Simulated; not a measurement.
Consider ThH2SO6.

The calculation's input:

```
crystal:
  lattice:
    - [11.6838, 0.0, 0.0]
    - [0.0, 6.047, 0.0]
    - [0.0, 0.0, 7.0471]
  atoms:
    - { symbol: Th, position: [0.062878896, 0.25, 0.1481727898] }
    - { symbol: Th, position: [0.437121104, 0.75, 0.6481727898] }
    - { symbol: Th, position: [0.562878896, 0.25, 0.3518272102] }
    - { symbol: Th, position: [0.937121104, 0.75, 0.8518272102] }
    - { symbol: H, position: [0.8371181598, 1.0182141719, 0.1671702136] }
    - { symbol: H, position: [0.6628818402, -0.0182141719, 0.6671702136] }
    - { symbol: H, position: [0.3371181598, 0.4817858281, 0.3328297864] }
    - { symbol: H, position: [0.1628818402, 0.5182141719, 0.8328297864] }
    - { symbol: H, position: [0.1628818402, -0.0182141719, 0.8328297864] }
    - { symbol: H, position: [0.3371181598, 1.0182141719, 0.3328297864] }
    - { symbol: H, position: [0.6628818402, 0.5182141719, 0.6671702136] }
    - { symbol: H, position: [0.8371181598, 0.4817858281, 0.1671702136] }
    - { symbol: S, position: [0.8608853225, 0.25, 0.5529577157] }
    - { symbol: S, position: [0.6391146775, 0.75, 0.0529577157] }
    - { symbol: S, position: [0.3608853225, 0.25, 0.9470422843] }
    - { symbol: S, position: [0.1391146775, 0.75, 0.4470422843] }
    - { symbol: O, position: [0.9769998933, 0.25, 0.4691713026] }
    - { symbol: O, position: [0.5230001067, 0.75, 0.9691713026] }
    - { symbol: O, position: [0.4769998933, 0.25, 0.0308286974] }
    - { symbol: O, position: [0.0230001067, 0.75, 0.5308286974] }
    - { symbol: O, position: [0.1570088069, 0.9504859217, 0.3275052406] }
    - { symbol: O, position: [0.3429911931, 0.0495140783, 0.8275052406] }
    - { symbol: O, position: [0.6570088069, 0.5495140783, 0.1724947594] }
    - { symbol: O, position: [0.8429911931, 0.4504859217, 0.6724947594] }
    - { symbol: O, position: [0.8429911931, 0.0495140783, 0.6724947594] }
    - { symbol: O, position: [0.6570088069, 0.9504859217, 0.1724947594] }
    - { symbol: O, position: [0.3429911931, 0.4504859217, 0.8275052406] }
    - { symbol: O, position: [0.1570088069, 0.5495140783, 0.3275052406] }
    - { symbol: O, position: [0.2736893062, 0.25, 0.101704058] }
    - { symbol: O, position: [0.2263106938, 0.75, 0.601704058] }
    - { symbol: O, position: [0.7736893062, 0.25, 0.398295942] }
    - { symbol: O, position: [0.7263106938, 0.75, 0.898295942] }
    - { symbol: O, position: [0.911018001, 0.0015290176, 0.1038813849] }
    - { symbol: O, position: [0.588981999, 0.9984709824, 0.6038813849] }
    - { symbol: O, position: [0.411018001, 0.4984709824, 0.3961186151] }
    - { symbol: O, position: [0.088981999, 0.5015290176, 0.8961186151] }
    - { symbol: O, position: [0.088981999, 0.9984709824, 0.8961186151] }
    - { symbol: O, position: [0.411018001, 0.0015290176, 0.3961186151] }
    - { symbol: O, position: [0.588981999, 0.5015290176, 0.6038813849] }
    - { symbol: O, position: [0.911018001, 0.4984709824, 0.1038813849] }
kpoints:
  mp_grid: { grid: [2, 4, 3] }
scf:
  occupations: { method: fermi_dirac, width: 0.02 }
hamiltonian:
  xc: r2scan
  pseudopotentials: { kind: paw }
output:
  forces: true
  stress: true
  populations: true
  efg:
    quadrupole_moments_barn: { H: 0.00285783, S: -0.0694, O: -0.02558 }
    contact_densities: true
  write_density: true
  write_potential: true
  elf: true
  volumetric_format: npy
```

Command:

```sh
dft run input.yaml --threads 1 --pin off --max-ram 3072MiB --backend cpu --events-out ev --progress --plain --runs-dir out
```

Below, planes, directions and counts refer to the conventional cell (a = 11.68 Å, b = 6.05 Å, c = 7.05 Å, α = 90.00°, β = 90.00°, γ = 90.00°).

Space group Pnma; not relaxed (largest force 0.7 eV/Å).

Method: DFT, r2SCAN, plane-wave PAW, default files, scalar-relativistic.

Q: What can the converged valence pseudo-density and electron localisation function tell about the bonding?

A: O–H (0.98 Å): ρ is about 3.7 e/Å³ halfway; the ELF climbs to about 1 towards the hydrogen, as it does in any bond to H: an ordinary covalent bond to hydrogen.
Th–O (2.35 Å): ρ is about 0.6 e/Å³ halfway, with its minimum of 0.53 e/Å³ about 1.3 Å from Th; the ELF is about 0.35 at the midpoint: no localised pair shows between them.
Th–O (2.47 Å): the density is about 0.44 e/Å³ at the midpoint, with its minimum of 0.37 e/Å³ about 1.4 Å from Th; the ELF is about 0.25 at the midpoint: no shared electron pair shows on this line.

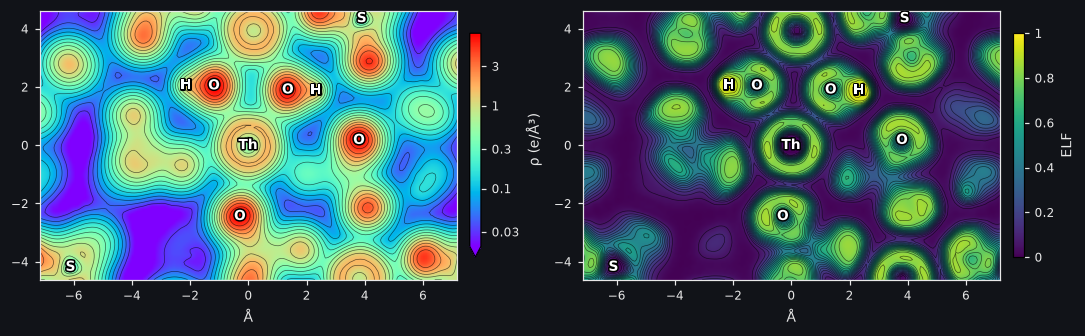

Computed valence pseudo-density and electron localisation function on the (111) plane of the conventional cell, in this order. Atoms just off the plane (Th, 0.3 Å away, S, 0.4 Å away and O, 0.4 Å away) can leave unmarked features too.

The density is the valence pseudo-density of a PAW calculation; it isn't the true density close to the nuclei.

Run time: the run behind this (40 atoms in its input) needed 3.2 min of wall time on one thread (processor not recorded). The program was a development build.
